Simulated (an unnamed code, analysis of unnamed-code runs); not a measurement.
# U centre (hydride ion on a halide site) in LiF: local vibrational mode against experiment

How near does this set-up come to the measured local vibrational mode? Subject: U centre (hydride ion on a halide site) in LiF. Set-up: r2SCAN, 64-site cell, r2SCAN lattice, 500 eV, k: the single point 1/4 1/4 1/4, anharmonic cut along the mode. The model is a cell of 64 host atoms with 1 F taken out and 1 H put in. The frequencies come from force constants among the defect atom and its neighbours, with the masses of the isotopes named. A meta-GGA costs about twice a GGA and mends lattice constants and part of the gap.

Measured beforehand: Threefold local mode of H-: 1024 cm⁻¹, by infrared absorption (4.2-77 K) (quoted in “Electronic Absorption and Internal and External Vibrational Data of Atomic and Molecular Ions Doped in Alkali Halide Crystals (NSRDS-NBS 52)”, 1974, S. C. Jain, A. V. R. Warrier, S. K. Agarwal, quoting earlier work (1969)). Threefold local mode of D-: 746 cm⁻¹, by infrared absorption (4.2-77 K) (quoted in “Electronic Absorption and Internal and External Vibrational Data of Atomic and Molecular Ions Doped in Alkali Halide Crystals (NSRDS-NBS 52)”, 1974, S. C. Jain, A. V. R. Warrier, S. K. Agarwal, quoting earlier work (1969)). The runs below try to reproduce this.

Main program and level: unnamed code; plane-wave PAW DFT, r2SCAN; relaxation of all atoms of a defect supercell.

### 1. The structure

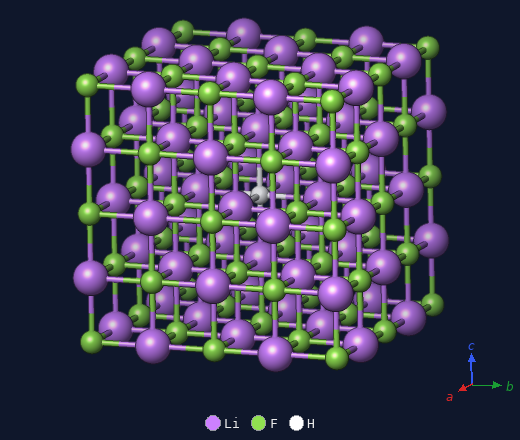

Start, viewed slightly off an axis; lithium purple, fluorine green, hydrogen white. Some periodic images of atoms are drawn too.

The cell holds 64 atoms: 32 Li, 31 F and 1 H. Cell: a = 7.980 Å, b = 7.980 Å, c = 7.980 Å, α = 90.0°, β = 90.0°, γ = 90.0°. It derives from LiF (space group Fm-3m). Nearest the centre at fractional (0.250, 0.500, 0.500): H31 at 0.00 Å, Li12 at 1.99 Å, Li19 at 1.99 Å, Li25 at 1.99 Å, Li28 at 1.99 Å, Li27 at 1.99 Å, Li57 at 1.99 Å, F14 at 2.82 Å.

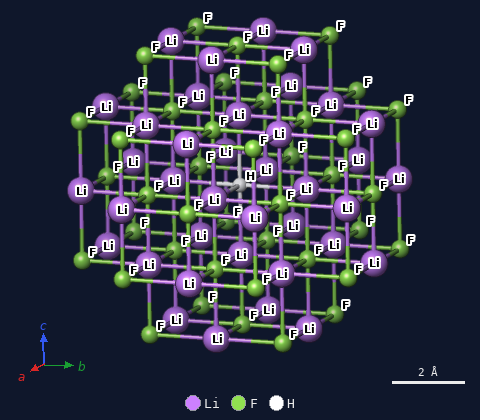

The atoms within 5 Å of the centre.

The host's primitive cell comes from a first run (plane-wave PAW DFT, r2SCAN; relaxation of the host's cell and atoms): vectors of 2.821, 2.821 and 2.821 Å. That is 7.94 Å³ an atom, 2.8 % under the diffraction cell's volume. The supercell is built on it.

### 2. Relaxation, charge 0

Every later number rests on the structure around the defect, so the atoms are relaxed at the host's lattice first.

File relax/input.yaml:

```yaml
relax:
  f_tol: 0.01
  max_steps: 80
  escape_saddle: false
crystal:
  lattice:
    - [7.97957509, 0.0, 0.0]
    - [0.0, 7.97957509, 0.0]
    - [0.0, 0.0, 7.97957509]
  atoms:
    - { symbol: Li, position: [0.0, 0.0, 0.0] }
    - { symbol: Li, position: [0.0, 0.25, 0.25] }
    - { symbol: Li, position: [0.25, 0.0, 0.25] }
    - { symbol: Li, position: [0.25, 0.25, 0.0] }
    - { symbol: F, position: [0.0, 0.0, 0.25] }
    - { symbol: F, position: [0.0, 0.25, 0.0] }
    - { symbol: F, position: [0.25, 0.0, 0.0] }
    - { symbol: F, position: [0.25, 0.25, 0.25] }
    - { symbol: Li, position: [0.0, 0.0, 0.5] }
    - { symbol: Li, position: [0.0, 0.25, 0.75] }
    - { symbol: Li, position: [0.25, 0.0, 0.75] }
    - { symbol: Li, position: [0.25, 0.25, 0.5] }
    - { symbol: F, position: [0.0, 0.0, 0.75] }
    - { symbol: F, position: [0.0, 0.25, 0.5] }
    - { symbol: F, position: [0.25, 0.0, 0.5] }
    - { symbol: F, position: [0.25, 0.25, 0.75] }
    - { symbol: Li, position: [0.0, 0.5, 0.0] }
    - { symbol: Li, position: [0.0, 0.75, 0.25] }
    - { symbol: Li, position: [0.25, 0.5, 0.25] }
    - { symbol: Li, position: [0.25, 0.75, 0.0] }
    - { symbol: F, position: [0.0, 0.5, 0.25] }
    - { symbol: F, position: [0.0, 0.75, 0.0] }
    - { symbol: F, position: [0.25, 0.5, 0.0] }
    - { symbol: F, position: [0.25, 0.75, 0.25] }
    - { symbol: Li, position: [0.0, 0.5, 0.5] }
    - { symbol: Li, position: [0.0, 0.75, 0.75] }
    - { symbol: Li, position: [0.25, 0.5, 0.75] }
    - { symbol: Li, position: [0.25, 0.75, 0.5] }
    - { symbol: F, position: [0.0, 0.5, 0.75] }
    - { symbol: F, position: [0.0, 0.75, 0.5] }
    - { symbol: H, position: [0.25, 0.5, 0.5] }
    - { symbol: F, position: [0.25, 0.75, 0.75] }
    - { symbol: Li, position: [0.5, 0.0, 0.0] }
    - { symbol: Li, position: [0.5, 0.25, 0.25] }
    - { symbol: Li, position: [0.75, 0.0, 0.25] }
    - { symbol: Li, position: [0.75, 0.25, 0.0] }
    - { symbol: F, position: [0.5, 0.0, 0.25] }
    - { symbol: F, position: [0.5, 0.25, 0.0] }
    - { symbol: F, position: [0.75, 0.0, 0.0] }
    - { symbol: F, position: [0.75, 0.25, 0.25] }
    - { symbol: Li, position: [0.5, 0.0, 0.5] }
    - { symbol: Li, position: [0.5, 0.25, 0.75] }
    - { symbol: Li, position: [0.75, 0.0, 0.75] }
    - { symbol: Li, position: [0.75, 0.25, 0.5] }
    - { symbol: F, position: [0.5, 0.0, 0.75] }
    - { symbol: F, position: [0.5, 0.25, 0.5] }
    - { symbol: F, position: [0.75, 0.0, 0.5] }
    - { symbol: F, position: [0.75, 0.25, 0.75] }
    - { symbol: Li, position: [0.5, 0.5, 0.0] }
    - { symbol: Li, position: [0.5, 0.75, 0.25] }
    - { symbol: Li, position: [0.75, 0.5, 0.25] }
    - { symbol: Li, position: [0.75, 0.75, 0.0] }
    - { symbol: F, position: [0.5, 0.5, 0.25] }
    - { symbol: F, position: [0.5, 0.75, 0.0] }
    - { symbol: F, position: [0.75, 0.5, 0.0] }
    - { symbol: F, position: [0.75, 0.75, 0.25] }
    - { symbol: Li, position: [0.5, 0.5, 0.5] }
    - { symbol: Li, position: [0.5, 0.75, 0.75] }
    - { symbol: Li, position: [0.75, 0.5, 0.75] }
    - { symbol: Li, position: [0.75, 0.75, 0.5] }
    - { symbol: F, position: [0.5, 0.5, 0.75] }
    - { symbol: F, position: [0.5, 0.75, 0.5] }
    - { symbol: F, position: [0.75, 0.5, 0.5] }
    - { symbol: F, position: [0.75, 0.75, 0.75] }
basis:
  ecutwfc: 500
  xc_grid: 2
hamiltonian:
  xc: r2scan
kpoints:
  mp_grid: { grid: [1, 1, 1], shift: [0.25, 0.25, 0.25] }
scf:
  occupations: { method: fermi_dirac, width: 0.01 }
  max_iter: 120
output:
  forces: true
checkpoint:
  write: "../relax.run"
  compress: false
  write_wavefunctions: true
  write_every: 100000
```

Launch:

```sh
> dft run input.yaml --threads 2 --pin off --max-ram 3768MiB --backend cpu --events-out ev --progress --plain --runs-dir out
```

Numbers of over 12 decimals in the logs are rounded to 6 here.

The log of the run:

```text
[... repeated set-up lines and file paths are left out, and long positions are rounded to six places ...]
Engine: dft, x86_64-unknown-linux-gnu
Pseudopotentials: kind: paw
Pseudopotential: Li, paw, valence charge 3, recommended cutoff 500 eV (meta_gga), Li.paw
Pseudopotential: F, paw, valence charge 7, recommended cutoff 500 eV (meta_gga), F.paw
Pseudopotential: H, paw, valence charge 1, recommended cutoff 500 eV (meta_gga), H.paw
Functional definition: r2SCAN
  parameter k0 = 0.174
  parameter k1 = 0.065
  parameter a1 = 4.9479
  exchange = r2scan_x(k0 = k0, k1 = k1, a1 = a1)
  correlation = r2scan_c
Crystal: 64 atoms, lattice volume = 508.088 Å³
Basis set: ecut = 500 eV, 12965 PW (Γ), exchange–correlation on 120×120×120 points (8 copies of the dense FFT grid, shifted against one another)
Bands: 221, of which v1, the nominal top of the filled ones, is band 157 counted from 1 (156 counted from 0)
Symmetry: 12 space group operations
k-points: 1
Non-local potential: Li, projectors of the file, l = 0: 3, l = 1: 2, l = 2: 1
Non-local potential: F, projectors of the file, l = 0: 2, l = 1: 2, l = 2: 1
Non-local potential: H, projectors of the file, l = 0: 2, l = 1: 1
PAW form: soft (Blöchl's): semilocal exchange-correlation on the pseudo side does not see the compensation charge
PAW frozen core: F, regenerated for the run's functional (the file was generated under x = pbe(κ = 0.804, μ = 0.219515), c = pbe(β = 0.066725))
PAW one-centre angular grid: Li, 302 points (default); XC on 327 of its mesh's 2665 points in the sphere
PAW one-centre angular grid: F, 302 points (default); XC on 160 Gauss nodes
PAW one-centre angular grid: H, 302 points (default); XC on 160 Gauss nodes
Initial density: superposition of atomic densities (neutral atoms: chi_scale 0, normalization atom), corrected by the library's trained network
Initial wavefunctions: pseudopotential atomic-orbital guess
Functional: x = r2scan, c = r2scan; τ floored in thin density (d = 2e-4 eV/Å³)
SCF iter   1: F=—  HF=-31788.816822 eV  |F-HF|=—  |Δ(HF+E_count)|=         —  Δρ=7.33e-3  dr2=2.41e-1  dr2_τ=1.06e0  ethr=1.77e-3  ⟨swp⟩=6.0  Hψ=966  notcnv=0  defer=24
preconditioner: auto → Resta (q_TF=auto, 2.518 Å⁻¹)  ε∞=2.4  [insulator: Δε(μ)=8.536 eV  Ē_g=21.915 eV  σ=0.010 eV  W_gap=1.00  n_scr=146 (ndim 8)  ℏωp=26.0 eV  f_vac=0.000  D(μ)=0.00/eV (n_scr^D=0)  ε∞_Penn≈2.4]
SCF iter   2: F=—  HF=-31790.179998 eV  |F-HF|=—  |Δ(HF+E_count)|=    1.36e0  Δρ=3.61e-3  dr2=2.85e-2  dr2_τ=6.46e-3  ethr=7.67e-5  ⟨swp⟩=3.0  Hψ=396  notcnv=0  defer=56
SCF iter   3: F=—  HF=-31790.180734 eV  |F-HF|=—  |Δ(HF+E_count)|=   7.36e-4  Δρ=1.26e-3  dr2=5.04e-3  dr2_τ=6.20e-4  ethr=9.08e-6  ⟨swp⟩=2.0  Hψ=173  notcnv=0  defer=56
SCF iter   4: F=—  HF=-31790.179891 eV  |F-HF|=—  |Δ(HF+E_count)|=   8.43e-4  Δρ=1.76e-4  dr2=6.56e-5  dr2_τ=1.56e-5  ethr=1.60e-6  ⟨swp⟩=2.0  Hψ=267  notcnv=0  defer=56
SCF iter   5: F=—  HF=-31790.179545 eV  |F-HF|=—  |Δ(HF+E_count)|=   3.46e-4  Δρ=3.96e-5  dr2=4.18e-6  dr2_τ=9.45e-7  ethr=2.09e-8  ⟨swp⟩=2.0  Hψ=279  notcnv=0  defer=56
SCF iter   6: F=-31790.179546 eV  HF=-31790.179547 eV  |F-HF|=4.02e-7  |Δ(HF+E_count)|=   1.36e-6  Δρ=1.49e-5  dr2=6.38e-7  dr2_τ=8.26e-8  ethr=7.96e-10  ⟨swp⟩=3.0  Hψ=521  notcnv=0
SCF 1 converged in 6 iterations: F = -31790.179546 eV  dr2 = 6.38e-7
  greatest PAW one-centre occupation: 0.999 electrons in one spin orbital (limit 2), on the Li atom at site 49 (counted from 0), in its partial waves of l = 0
relax step   1: F+E_penalty+E_count = -31790.17954611 eV  Δ(F+E_penalty+E_count) = +0.000e0 eV  max|allowed force component| = 4.341e-2 eV/Å  Δτ_max = 0.0000 Å  (6 SCF iters, dr2 threshold 2.50e-6 eV, accepted)
[... the SCF cycles and remarks between the steps are left out from here to the last step ...]
relax step   2: F+E_penalty+E_count = -31790.18021670 eV  Δ(F+E_penalty+E_count) = -6.706e-4 eV  max|allowed force component| = 2.366e-2 eV/Å  Δτ_max = 0.0032 Å  (5 SCF iters, dr2 threshold 1.18e-7 eV, accepted)
SCF iter   1: F=—  HF=-31790.180581 eV  |F-HF|=—  |Δ(HF+E_count)|=         —  Δρ=3.80e-4  dr2=3.98e-4  dr2_τ=2.50e-3  ethr=1.32e-6  ⟨swp⟩=5.0  Hψ=555  notcnv=0  defer=56
SCF iter   2: F=—  HF=-31790.181008 eV  |F-HF|=—  |Δ(HF+E_count)|=   4.27e-4  Δρ=2.11e-4  dr2=1.36e-4  dr2_τ=1.39e-5  ethr=1.27e-7  ⟨swp⟩=2.0  Hψ=381  notcnv=0  defer=56
SCF iter   3: F=—  HF=-31790.181063 eV  |F-HF|=—  |Δ(HF+E_count)|=   5.47e-5  Δρ=4.85e-5  dr2=6.84e-6  dr2_τ=9.49e-7  ethr=4.33e-8  ⟨swp⟩=2.0  Hψ=259  notcnv=0  defer=56
SCF iter   4: F=—  HF=-31790.180692 eV  |F-HF|=—  |Δ(HF+E_count)|=   3.71e-4  Δρ=1.78e-5  dr2=9.92e-7  dr2_τ=9.29e-8  ethr=2.18e-9  ⟨swp⟩=2.0  Hψ=280  notcnv=0  defer=56
SCF iter   5: F=—  HF=-31790.180692 eV  |F-HF|=—  |Δ(HF+E_count)|=   2.46e-7  Δρ=6.79e-6  dr2=1.34e-7  dr2_τ=2.85e-8  ethr=3.16e-10  ⟨swp⟩=2.0  Hψ=296  notcnv=0  defer=56
SCF iter   6: F=-31790.180692 eV  HF=-31790.180692 eV  |F-HF|=1.83e-9  |Δ(HF+E_count)|=   6.70e-9  Δρ=2.86e-6  dr2=1.78e-8  dr2_τ=2.42e-9  ethr=3.18e-11  ⟨swp⟩=3.0  Hψ=513  notcnv=0
SCF 3 converged in 6 iterations: F = -31790.180692 eV  dr2 = 1.78e-8
relax step   3: F+E_penalty+E_count = -31790.18069185 eV  Δ(F+E_penalty+E_count) = -4.751e-4 eV  max|allowed force component| = 2.812e-3 eV/Å  Δτ_max = 0.0051 Å  (6 SCF iters, accepted)
NSCF: frozen V_eff on 1 k-points
the band table was solved once a step of the walk had ended and its energy, with any forces and stress, was formed, with the checks that follow a solve (974 applications of the Hamiltonian). They found nothing against the state; [...]
iter 1 solved again at ethr=5.68e-12 eV; its pass at ethr=3.10e-3 eV (dr2=1.78e-8 eV) is discarded
SCF iter   1: F=—  HF=-31790.180692 eV  |F-HF|=—  |Δ(HF+E_count)|=         —  Δρ=2.86e-6  dr2=1.78e-8  dr2_τ=2.43e-9  ethr=5.68e-12  ⟨swp⟩=1.0  Hψ=617  notcnv=0
SCF iter   2: F=-31790.180692 eV  HF=-31790.180692 eV  |F-HF|=5.38e-10  |Δ(HF+E_count)|=   2.27e-9  Δρ=1.32e-6  dr2=3.66e-9  dr2_τ=3.10e-10  ethr=5.68e-12  ⟨swp⟩=3.0  Hψ=398  notcnv=0
SCF 4 converged in 2 iterations: F = -31790.180692 eV  dr2 = 3.66e-9
NSCF: frozen V_eff on 1 k-points
the band table was solved once a step of the walk had ended and its energy, with any forces and stress, was formed, with the checks that follow a solve (744 applications of the Hamiltonian). They found nothing against the state; [...]
SCF converged after 2 iterations
Free energy (F): -31790.180692 eV
Harris-Foulkes:  -31790.180692 eV  (|F-HF|=5.38e-10)
Internal energy: -31790.180692 eV  (E = F + TS)
E sigma→0 (E₀):  -31790.180692 eV
Fermi energy:    7.048441 eV
--- Per-component energies (eV) ---
  E_band       = -4032.200651
  E_kinetic    = 7245.919756
  E_local      = -20188.703898  (includes V_loc(G=0)·N_el)
  E_nonlocal   = 1198.643942
  E_hartree    = 7122.736291
  E_xc         = -2846.424800
  E_vxc        = -4162.315101  (∫ρ·V_xc dr)
  E_paw        = -7000.583789  (= ΣΔE_a)
  E_vpaw       = -2672.266410  (= ΣTr[D̂ρ^β])
  E_aug_tail   = 0.035216  (compensation charges beyond the density's cutoff)
  E_vtau       = 301.013310  (kinetic-family band-sum trace: ∫τ·v_τ [+ j·A + Jᵃ·Aᵃ] dr)
  E_ewald      = -17320.830273
  E_core_change = -0.973137  (= ΣΔE_core)
  E_smearing   = -0.000000  (= −TS)
  E_closure    = 0.000000  (closes the sum)
  Σ components = -31790.180692   (vs F -31790.180692, Δ=0.00e0)
--- Forces (eV/Å), atoms counted from 1 ---
  atom   1  Li    -0.00198365    -0.00002356    -0.00002356
  atom   2  Li     0.00109925     0.00109925     0.00109925
  [... 9 atoms left out ...]
  atom  12  Li    -0.00000217    -0.00005076    -0.00000217
  [... 1 atom left out ...]
  atom  14  F      0.00041220     0.00041220    -0.00000911
  [... 4 atoms left out ...]
  atom  19  Li    -0.00000217    -0.00000217    -0.00005076
  [... 4 atoms left out ...]
  atom  24  F      0.00000000    -0.00039817     0.00039817
  atom  25  Li    -0.00005076    -0.00000217    -0.00000217
  [... 1 atom left out ...]
  atom  27  Li     0.00000217     0.00000217     0.00005076
  atom  28  Li     0.00000217     0.00005076     0.00000217
  [... 1 atom left out ...]
  atom  30  F      0.00039817    -0.00039817     0.00000000
  atom  31  H      0.00000000     0.00000000    -0.00000000
  [... 25 atoms left out ...]
  atom  57  Li     0.00005076     0.00000217     0.00000217
  [... 7 atoms left out ...]
  max |Σ_I F_I| component: 7.32e-19 eV/Å
--- Band table (eV) ---
  k-point 0: bands = ["-41.3549", "-41.3355", "-41.3355", "-41.3306", [... 213 left out ...] "20.0427", "20.0427", "20.1013", "20.1524"]
--- Relaxed structure (3 steps of the walk, 3 accepted, 0 SCFs on fresh bases) ---
  F+E_penalty+E_count = -31790.18069185 eV   max|allowed force component| = 2.812e-3 eV/Å
  atoms:
    - { symbol: Li, position: [5.05650978559984e-6, 1.9172246078992723e-7, 1.9172246078992961e-7] }
    - { symbol: Li, position: [7.826190489849899e-5, 0.250078, 0.250078] }
    [... 9 atoms left out ...]
    - { symbol: Li, position: [0.249980, 0.248965, 0.499980] }
    [... 1 atom left out ...]
    - { symbol: F, position: [-0.000182, 0.249818, 0.499988] }
    [... 4 atoms left out ...]
    - { symbol: Li, position: [0.249980, 0.499980, 0.248965] }
    [... 4 atoms left out ...]
    - { symbol: F, position: [0.25, 0.750176, 0.249824] }
    - { symbol: Li, position: [-0.001035, 0.499980, 0.499980] }
    [... 1 atom left out ...]
    - { symbol: Li, position: [0.250020, 0.500020, 0.751035] }
    - { symbol: Li, position: [0.250020, 0.751035, 0.500020] }
    [... 1 atom left out ...]
    - { symbol: F, position: [-0.000176, 0.750176, 0.5] }
    - { symbol: H, position: [0.25, 0.5, 0.5] }
    [... 25 atoms left out ...]
    - { symbol: Li, position: [0.501035, 0.500020, 0.500020] }
    [... 7 atoms left out ...]
```

Wall time 16 s (2 threads of Intel Xeon 6975P-C (Granite Rapids), shared host); peak memory 1.3 GiB.

The steps of the relaxation:

| step | energy less that of the first step (eV) | largest force component (eV/Å) |
| --- | --- | --- |
| 1 | 0.0000 | 0.0434 |
| 2 | -0.0007 | 0.0237 |
| 3 | -0.0011 | 0.0028 |

Forces are held to the 12 operations that the run works with; a distortion that breaks them can't arise in this run.

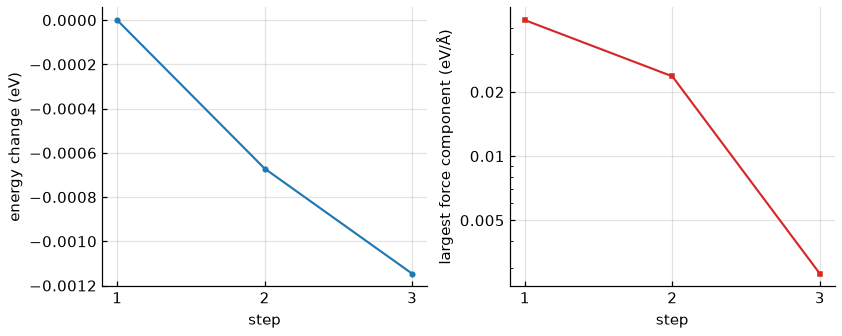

Energy and largest force along the relaxation.

Neighbours of H31 at the end:

| atom | distance (Å) |
| --- | --- |
| Li28 | 2.003 |
| Li27 | 2.003 |
| Li12 | 2.003 |
| Li19 | 2.003 |
| Li25 | 2.003 |
| Li57 | 2.003 |
| F24 | 2.823 |
| F30 | 2.823 |
| F29 | 2.823 |
| F46 | 2.823 |
| F16 | 2.823 |
| F53 | 2.823 |
| F21 | 2.823 |
| F8 | 2.823 |
| F14 | 2.823 |
| F61 | 2.823 |

Read from the output:

```
free energy : -31790.1807 eV
```

### 3. Local vibrational modes

A local mode lives on the defect and the atoms next to it, so only the sites listed in the input are displaced, which costs far fewer SCF runs than the whole cell would.

This step: plane-wave PAW DFT, r2SCAN; finite-displacement force constants among the atoms nearest to a defect, the others at rest.

File modes/input.yaml:

```yaml
crystal:
  lattice:
    - [7.97957509, 0.0, 0.0]
    - [0.0, 7.97957509, 0.0]
    - [0.0, 0.0, 7.97957509]
  atoms:
    - { symbol: Li, position: [5.057e-06, 1.92e-07, 1.92e-07] }
    - { symbol: Li, position: [7.8262e-05, 0.250078262, 0.250078262] }
[... 9 atom lines left out ...]
    - { symbol: Li, position: [0.249980426, 0.24896468, 0.499980426] }
[... 3 atom lines left out ...]
    - { symbol: F, position: [0.25, 0.249824186, 0.750175814] }
[... 2 atom lines left out ...]
    - { symbol: Li, position: [0.249980426, 0.499980426, 0.24896468] }
[... 4 atom lines left out ...]
    - { symbol: F, position: [0.25, 0.750175814, 0.249824186] }
    - { symbol: Li, position: [-0.00103532, 0.499980426, 0.499980426] }
[... 1 atom line left out ...]
    - { symbol: Li, position: [0.250019574, 0.500019574, 0.75103532] }
    - { symbol: Li, position: [0.250019574, 0.75103532, 0.500019574] }
    - { symbol: F, position: [-0.000175814, 0.5, 0.750175814] }
    - { symbol: F, position: [-0.000175814, 0.750175814, 0.5] }
    - { symbol: H, position: [0.25, 0.5, 0.5] }
[... 14 atom lines left out ...]
    - { symbol: F, position: [0.500175814, 0.249824186, 0.5] }
[... 10 atom lines left out ...]
    - { symbol: Li, position: [0.50103532, 0.500019574, 0.500019574] }
[... 6 atom lines left out ...]
    - { symbol: F, position: [0.749996467, 0.749985051, 0.749985051] }
basis:
  ecutwfc: 500
  xc_grid: 2
hamiltonian:
  xc: r2scan
kpoints:
  mp_grid: { grid: [1, 1, 1], shift: [0.25, 0.25, 0.25] }
scf:
  occupations: { method: fermi_dirac, width: 0.01 }
  max_iter: 120
output: {}
checkpoint:
  read: "../relax.run"
phonons:
  supercell: [1, 1, 1]
  displaced_sites: [11, 18, 24, 26, 27, 30, 56]
```

The log of the run:

```text
[...]
Warning: basis.xc_grid 2: finite-displacement phonons take 5 at the least, and a number is run as typed, so the frequencies can be off [figures from the program's tests cut]
[...]
Crystal: 64 atoms, lattice volume = 508.088 Å³
Basis set: ecut = 500 eV, 12965 PW (Γ), exchange–correlation on 120×120×120 points (8 copies of the dense FFT grid, shifted against one another)
Bands: 221, of which v1, the nominal top of the filled ones, is band 157 counted from 1 (156 counted from 0)
Symmetry: 12 space group operations
k-points: 1
[...]
Stability of the state it starts from, as read at its close in the unpolarized treatment: not read negative (Ritz values of 1 − χ₀K, real part plus size of imaginary part, from 0.92 to 1.1, by its mixing steps under the symmetry group of the SCF that read it)
[...]
force constants formed among 7 of 64 sites (Li 11, Li 18, Li 24, Li 26, Li 27, H 30, Li 56); the other 57 at rest. The modes move the named sites alone.
  the frequencies, the zero-point energy and the sums are of the block with the acoustic sum rule laid on its rows. Row sums over every site: 1.1e-1 eV/Å² at the most
  transpose residual: 3.3e-5 eV/Å²
  largest component of a force at the reference: 3.5e-5 eV/Å on a named site, 2.8e-3 eV/Å on a site at rest
  frequencies among the named sites at Γ of the cell (cm⁻¹): 335.82 335.82 335.92 338.69 338.69 338.74 374.98 374.98 383.93 383.93 383.96 422.66 422.70 422.70 454.62 454.66 454.66 512.69 1009.81 1009.81 1011.25
  unstable modes among the named sites: 0
  frequencies as built, with no sum rule (cm⁻¹): 329.30 329.30 329.40 332.20 332.20 332.26 369.22 369.22 378.24 378.24 378.27 417.34 417.37 417.37 449.82 449.86 449.86 508.49 1000.50 1000.50 1002.09
  zero-point energy: 0.626183 eV/cell   skipped modes (ω ≤ 0): 0
  not written: the harmonic force-constant file, the file of eigenvectors (these modes' are written with the force constants), the density of states and the dispersion, which are of every site
[key lines of the parts left out:]
SCF converged after 2 iterations
Free energy (F): -31790.180692 eV
Fermi energy:    7.048448 eV
```

Elapsed: 35 s, on 2 threads; peak memory 1.3 GiB.

Read from the output:

* free energy: -31790.1807 eV

The modes with the largest weight on the probed atoms (the light atom of a pair), for the masses of each isotope. Modes of the displaced atoms (local only where they lie over the host's phonons):

| isotopes | mode (cm⁻¹) | share of the defect atoms |
| --- | --- | --- |
| H | 1011 | 0.986 |
| H | 1010 | 0.986 |
| H | 1010 | 0.986 |
| D | 721.3 | 0.96 |
| D | 720.3 | 0.96 |
| D | 720.3 | 0.96 |

[end of part 1 of 2]

[Logs are printed without paths, hosts, clocks, repeated set-up lines and the standing remarks that a program may print on its own settings, such as how far it seeks lower states.]

[Hosts, paths, dates, database ids (printed as entryN), source tags and the programs' standing remarks are cut or masked in the printed files.]

[For some hosts the program warned that the k-mesh of the response run may be too coarse for force constants and the static dielectric constant; such warnings are not shown here.]
